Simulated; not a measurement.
## Run report: Zr$_{2}$S, band-structure calculation

- system: Zr$_{2}$S (P-3m1, 3 atoms in the cell)
- method: DFT PBE, scalar-relativistic, plane waves, PAW, no spin polarisation

The structure was made by a generator, so it may or may not be a known phase. Figures and captions count atoms from 1; the log counts them from 0 in places.

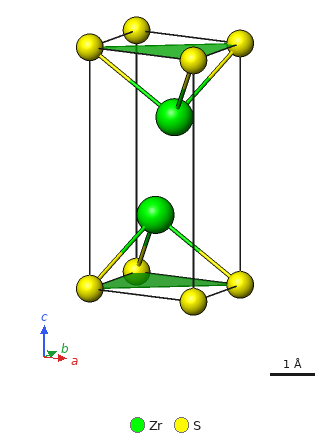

The structure (polyhedral view of the cell of the calculation, seen slightly off an axis; polyhedra are completed across the faces of the cell). An atom can appear more than once, as a periodic image.

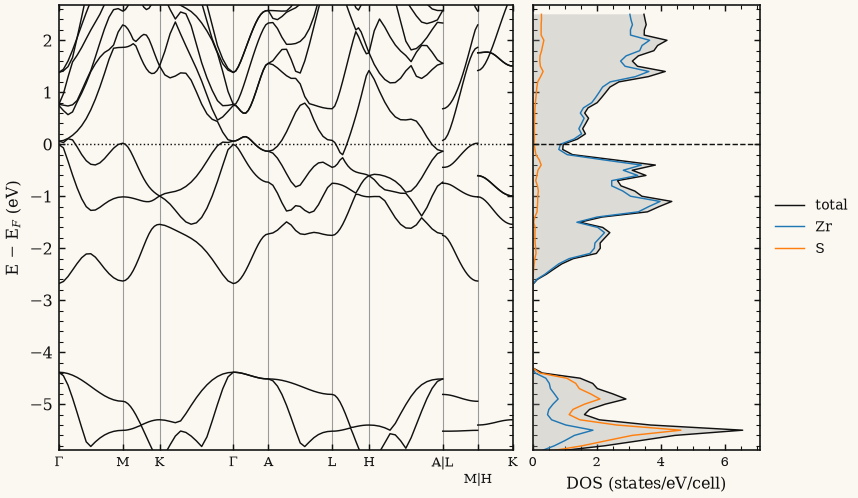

Band structure along Γ–M–K–Γ–A–L–H–A|L–M|H–K and density of states (projected on Löwdin-orthogonalised atomic shells), with energies from the Fermi level. Bands cross the Fermi level: a metal at this level of theory.

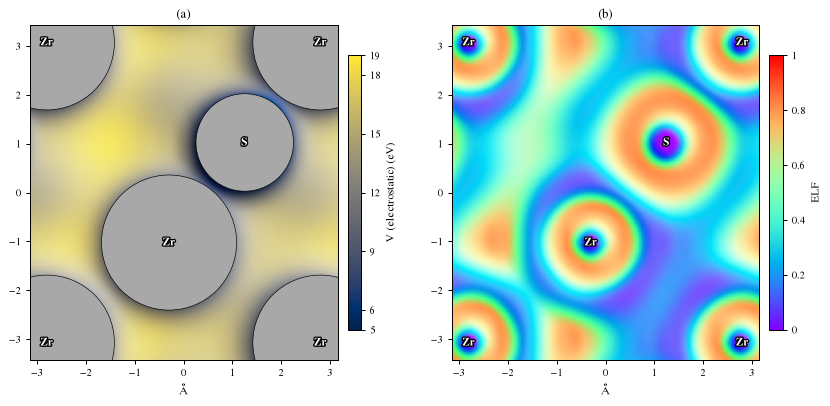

(a) electrostatic potential energy of an electron; (b) electron localisation function on the (110) plane of the conventional cell. Grey discs, where drawn, cover atomic cores. Atoms in the plane: Zr and S. Zr–S (2.57 Å): the ELF is about 0.25 at the midpoint; a polar contact without a shared pair, in a metal.  The strong features right at Zr lie inside the PAW spheres (semicore, d or f shells) and say nothing about bonding. Outside the cores the potential energy rises away from the atoms and is highest about 2.4 Å from the nearest atoms; outside the discs it spans about 12 eV, and its zero is arbitrary. The fields are those of the smooth PAW valence density.

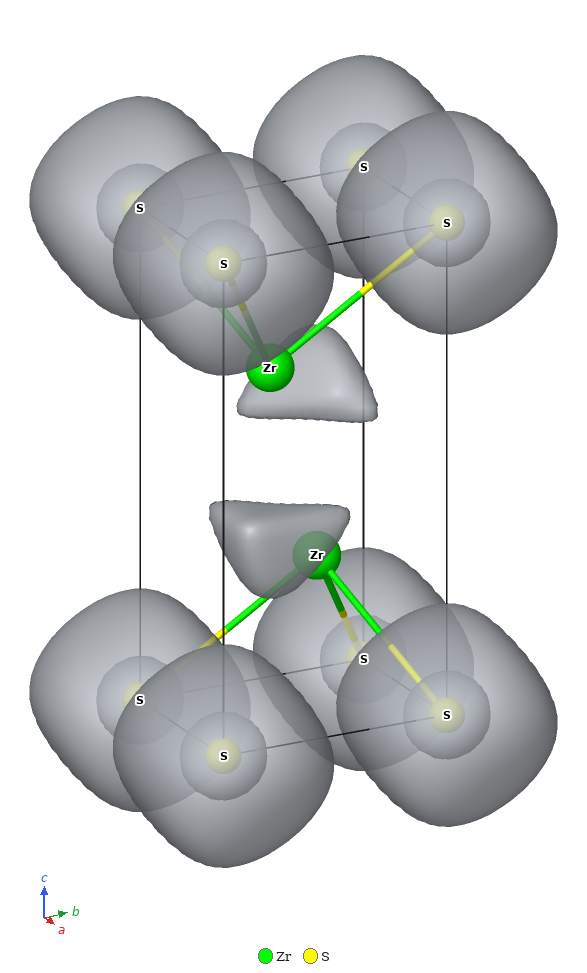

Isosurface of the electron localisation function at 0.6 (grey), seen slightly off an axis. Core shells and regions of very low density are left out. Sticks mark near contacts. The outline is the cell set on symmetry axes. Profiles from the grid: Zr–S (2.57 Å): the ELF is about 0.25 at the midpoint; a polar contact without a shared pair, in a metal.

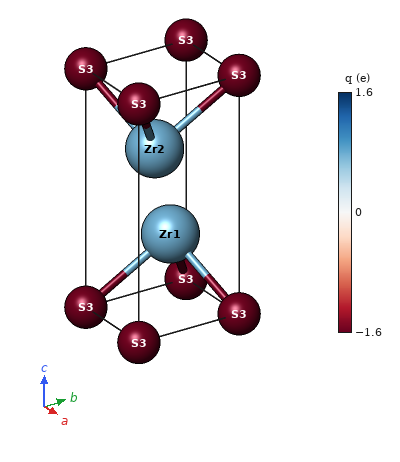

Bader charges, as the colour of each atom (ball-and-stick view of the cell of the calculation, seen slightly off an axis; atoms are numbered from 1 in the order of the input). By element: Zr +0.77 and S −1.55 e.

These pictures come from the run below.

### The input
```yaml
crystal:
  lattice:
    - [3.5481415628, 0.0, 0.0]
    - [-1.7740707814, 3.0727807296, 0.0]
    - [0.0, 0.0, 5.5990734704]
  atoms:
    - { symbol: Zr, position: [0.3333333333, 0.6666666667, 0.2766601965] }
    - { symbol: Zr, position: [0.6666666667, 0.3333333333, 0.7233398035] }
    - { symbol: S, position: [0.0, 0.0, 0.0] }
basis:
  ecutwfc: 420
kpoints:
  mp_grid: { grid: [18, 18, 8] }
  band_path:
    path:
      - [[0.0, 0.0, 0.0], [0.5, 0.0, 0.0], [0.33333333, 0.33333333, 0.0], [0.0, 0.0, 0.0], [0.0, 0.0, 0.5], [0.5, 0.0, 0.5], [0.33333333, 0.33333333, 0.5], [0.0, 0.0, 0.5]]
      - [[0.5, 0.0, 0.5], [0.5, 0.0, 0.0]]
      - [[0.33333333, 0.33333333, 0.5], [0.33333333, 0.33333333, 0.0]]
    npoints: 14
hamiltonian:
  xc: pbe
scf:
  occupations: { method: gaussian, width: 0.1 }
  n_extra_bands: 7
output:
  forces: true
  stress: true
  eigenvalues: true
  populations: true
  dos: { projected: true, de: 0.02, nscf_kmesh: { grid: [22, 22, 10] } }
  bader: true
  write_density: true
  write_potential: true
  elf: true
  volumetric_format: npy
```

Run as:
```bash
dft run input.yaml --threads 1 --pin off --max-ram 2560MiB --backend cpu --events-out ev --progress --plain --runs-dir out
```

### Log
```
scf.n_extra_bands = 7 over 15 filled bands (N_el = 30.0): the run solves 22 bands
Engine: dft, aarch64-unknown-linux-gnu
Pseudopotentials: kind: paw
Pseudopotential: Zr, paw, valence charge 12, recommended cutoff 420 eV (normal), Zr.paw
Pseudopotential: S, paw, valence charge 6, recommended cutoff 420 eV (normal), S.paw
Functional definition: PBE
  parameter kappa = 0.804
  parameter beta = 0.06672455060314922
  exchange = pbe_x(kappa = kappa, mu = beta*pi^2/3)
  correlation = pbe_c(beta = beta)
Crystal: 3 atoms, lattice volume = 61.045 Å³
Basis set: ecut = 420 eV, 1177 PW (Γ), exchange–correlation on 48×48×80 points (8 copies of the dense FFT grid, shifted against one another)
Bands: 22, of which v1, the nominal top of the filled ones, is band 15 counted from 1 (14 counted from 0)
Symmetry: 12 space group operations
Space group: P-3m1 (ITA 164), of the structure as read, at distance tolerance 3.9e-5 Å
k-points: 266 of 2592
Non-local potential: Zr, projectors of the file, l = 0: 3, l = 1: 2, l = 2: 2, l = 3: 2
Non-local potential: S, projectors of the file, l = 0: 2, l = 1: 2, l = 2: 2
PAW form: soft (Blöchl's): semilocal exchange-correlation on the pseudo side does not see the compensation charge
PAW one-centre angular grid: Zr, 590 points (default); XC on 64 Gauss nodes
PAW one-centre angular grid: S, 110 points (default); XC on 64 Gauss nodes
Initial density: superposition of atomic densities (neutral atoms: chi_scale 0, normalization atom), corrected by the library's trained network
Initial wavefunctions: pseudopotential atomic-orbital guess
Functional: x = pbe(κ = 0.804, μ = 0.2195149727645171), c = pbe(β = 0.06672455060314922)
SCF iter   1: F=—  HF=-9273.038692 eV  |F-HF|=—  |Δ(HF+E_count)|=         —  Δρ=3.83e-3  dr2=6.70e-3  ethr=1.77e-3  ⟨swp⟩=5.1  Hψ=27627  notcnv=0
preconditioner: auto → Kerker (q_TF=auto, 2.424 Å⁻¹)  [metal: Δε(μ)=0.014 eV  Ē_g=7.508 eV  σ=0.100 eV  W_gap=0.08  n_scr=22 (ndim 8)  ℏωp=17.8 eV  f_vac=0.000  D(μ)=1.13/eV (n_scr^D=2)]
SCF iter   2: F=—  HF=-9273.036166 eV  |F-HF|=—  |Δ(HF+E_count)|=   2.53e-3  Δρ=2.32e-3  dr2=2.26e-3  ethr=2.23e-5  ⟨swp⟩=1.6  Hψ=8799  notcnv=0
SCF iter   3: F=—  HF=-9273.036656 eV  |F-HF|=—  |Δ(HF+E_count)|=   4.90e-4  Δρ=3.47e-4  dr2=9.67e-5  ethr=7.54e-6  ⟨swp⟩=2.0  Hψ=7231  notcnv=0
SCF iter   4: F=—  HF=-9273.036677 eV  |F-HF|=—  |Δ(HF+E_count)|=   2.11e-5  Δρ=1.39e-4  dr2=2.00e-5  ethr=3.22e-7  ⟨swp⟩=2.5  Hψ=8440  notcnv=0
SCF iter   5: F=—  HF=-9273.036676 eV  |F-HF|=—  |Δ(HF+E_count)|=   8.26e-7  Δρ=2.43e-5  dr2=1.05e-6  ethr=6.65e-8  ⟨swp⟩=2.0  Hψ=6363  notcnv=0
SCF iter   6: F=-9273.036676 eV  HF=-9273.036676 eV  |F-HF|=5.16e-8  |Δ(HF+E_count)|=   1.91e-7  Δρ=6.12e-6  dr2=7.37e-8  ethr=3.33e-10  ⟨swp⟩=9.9  Hψ=37807  notcnv=0
SCF 1 converged in 6 iterations: F = -9273.036676 eV  dr2 = 7.37e-8
  greatest PAW one-centre occupation: 0.996 electrons in one spin orbital (limit 2), on the Zr atom at site 1 (counted from 0), in its partial waves of l = 0
NSCF: frozen V_eff on 129 k-points
NSCF: frozen V_eff on 472 k-points
SCF converged after 6 iterations
Free energy (F): -9273.036676 eV
Harris-Foulkes:  -9273.036676 eV  (|F-HF|=5.16e-8)
Internal energy: -9273.030874 eV  (E = F + TS)
E sigma→0 (E₀):  -9273.033775 eV
Entropy (-TS):   -0.005802 eV (-1.934 meV/atom)
Fermi energy:    13.443552 eV
--- Per-component energies (eV) ---
  E_band       = -188.597242
  E_kinetic    = 775.683606
  E_local      = -1378.708642  (includes V_loc(G=0)·N_el)
  E_nonlocal   = 186.987145
  E_hartree    = 432.345863
  E_xc         = -422.274599
  E_vxc        = -471.879442  (∫ρ·V_xc dr)
  E_paw        = -6508.156803  (= ΣΔE_a)
  E_vpaw       = -165.372518  (= ΣTr[D̂ρ^β])
  E_aug_tail   = 0.000051  (compensation charges beyond the density's cutoff)
  E_ewald      = -2358.907495
  E_smearing   = -0.005802  (= −TS)
  E_closure    = 0.000000  (closes the sum)
  Σ components = -9273.036676   (vs F -9273.036676, Δ=0.00e0)
--- Forces (eV/Å), atoms counted from 1 ---
  atom   1  Zr     0.00000000    -0.00000000     0.00109154
  atom   2  Zr     0.00000000     0.00000000    -0.00109154
  atom   3  S      0.00000000     0.00000000     0.00000000
  max |Σ_I F_I| component: 7.89e-31 eV/Å
--- Stress (GPa, compression-positive) ---
       -0.009425       0.000000       0.000000
        0.000000      -0.009425      -0.000000
        0.000000      -0.000000      -0.004754
  P = ⅓ Tr σ = -0.0079 GPa (-0.079 kbar)
--- Band table (eV; the first three rows and the last of 266) ---
  k-point 0: bands = ["-35.6931", "-35.6200", "-14.0509", "-13.6083", "-13.6083", "-13.5203", "-13.5203", "-13.4760", "-1.5539", "7.1255", "9.0582", "9.0582", "10.7650", "13.4389", "13.5033", "13.5033", "14.1893", "14.2102", "14.2102", "14.8245", "14.8245", "18.2635"]
  k-point 1: bands = ["-35.6913", "-35.6217", "-14.0314", "-13.6066", "-13.6066", "-13.5219", "-13.5219", "-13.4979", "-1.5402", "7.0524", "9.0381", "9.0381", "10.8944", "13.2417", "13.5737", "13.5737", "14.0580", "14.0580", "14.4823", "15.1011", "15.1011", "17.9110"]
  k-point 2: bands = ["-35.6868", "-35.6264", "-13.9763", "-13.6023", "-13.6023", "-13.5591", "-13.5263", "-13.5263", "-1.5066", "6.8877", "8.9917", "8.9917", "11.2144", "12.9695", "13.5248", "13.5248", "14.1867", "14.1867", "15.0043", "15.5509", "15.5509", "17.1764"]
  k-point 265: bands = ["-35.6250", "-35.6250", "-13.9031", "-13.9031", "-13.8409", "-13.7837", "-13.5532", "-13.5532", "-0.8437", "7.1994", "7.1994", "8.0430", "12.4328", "12.8392", "12.8392", "14.8619", "15.2032", "15.2032", "16.5197", "16.5197", "18.0302", "18.0456"]
--- Löwdin populations: 3 sites ---
  site symbol       q [e]
     0     Zr     11.8126
     1     Zr     11.8126
     2      S      6.0965
  spilling = 0.009277 (of n_electrons = 30.000000)
--- Bader charges: 3 sites ---
  site symbol  charge [e]  shift [e]
     0     Zr      0.7726     0.0005
     1     Zr      0.7726     0.0005
     2      S     -1.5452     0.0010
  estimated error of the sums over rays = 4.8e-4 e
```

### File bader_charges.tsv
```
# site	symbol	x_ang	y_ang	z_ang	partial_charge_e	electrons	volume_ang3	relative_density_drop	shared_charge_e	partial_wave_shift_e
# quadrature_error_electrons = 4.8e-4
0	Zr	0.0000	2.0485	1.5490	0.77263	39.22737	20.25	-	0.77263	0.00052
1	Zr	1.7741	1.0243	4.0500	0.77260	39.22740	20.25	-	0.77260	0.00052
2	S	0.0000	0.0000	0.0000	-1.54523	17.54523	20.55	-	-1.54523	0.00105
```

### File populations.tsv
```
# site	symbol	l	j	q
# orbitals = lowdin
# n_electrons = 30.000000
# spilling = 0.009277
0	Zr	0_4S	-	1.959422
0	Zr	0_5S	-	0.704490
0	Zr	1_4P	-	5.987112
0	Zr	2_4D	-	3.161593
1	Zr	0_4S	-	1.959422
1	Zr	0_5S	-	0.704490
1	Zr	1_4P	-	5.987112
1	Zr	2_4D	-	3.161593
2	S	0_3S	-	1.596104
2	S	1_3P	-	4.500361
```

### Summary

| quantity | value |
| --- | --- |
| outcome | converged |
| space group (tolerance 0.01 Å) | P-3m1 (164) |
| electrons treated | 30 |
| free energy | −9273.0367 eV |
| Fermi energy | 13.444 eV |
| gap on the k-point mesh | none (metallic) |
| pressure | −0.01 GPa |
| largest force (length of the vector) | 0.001 eV/Å |
| hardware | 1 thread of Arm Neoverse V1, 24 GiB of memory available, shared host |
| wall time | 66 s |
| peak memory | 0.65 GiB |
